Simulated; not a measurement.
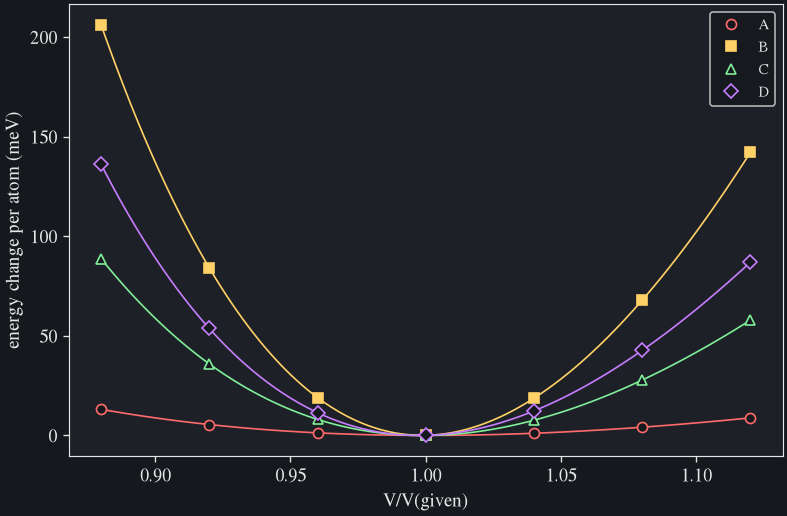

The picture above shows the energy change per atom against V/V(given), with one curve for each element, for Mo, Pd, Rb and Sb (all in space group P6_3/mmc (No. 194)). The labels are replaced by letters.

Method: plane-wave DFT, scalar-relativistic PAW made under PBE with cores redone for the functional, no dispersion; the given relaxed cell is scaled uniformly, energy at zero smearing counts from the unscaled cell, pressure at the given Fermi-Dirac smearing is positive in compression. Level: revPBE, no spin polarisation.

wave cutoff 420 eV; smearing width 0.1 eV.

Which letter stands for which compound?

Answer. A: Rb; B: Mo; C: Sb; D: Pd.

Cost: 28 timed runs behind this (revPBE equation of state; inputs of 4 atoms) needed 3.2 to 9.4 s of wall time each (median 4.8 s), on 2 threads (processor not recorded). The program was a development build.
